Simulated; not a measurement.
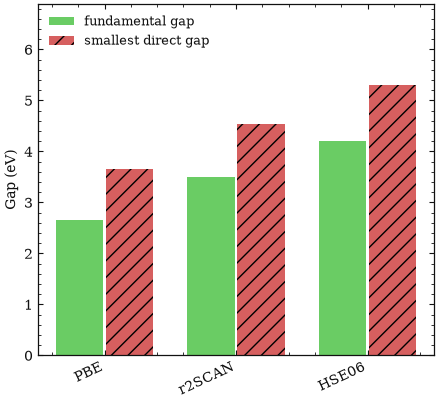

Gaps of MgO, space group P4/mmm (No. 123), 2 atoms in the cell, CsCl type, uniaxial (x) strain −0.4%, at several levels of theory on one cell (plane waves and PAW; edges over the mesh and the special points).

How does the gap depend on the level, and does its kind change?

Answer. In rising order: PBE 2.65 eV, r2SCAN 3.50 eV and HSE06 4.21 eV. It is indirect at every level.

Cost: 3 timed runs behind this (inputs of 2 atoms) took 0.75 to 6.9 s of wall time each, on 4 threads (processor not recorded). The program was a development build.
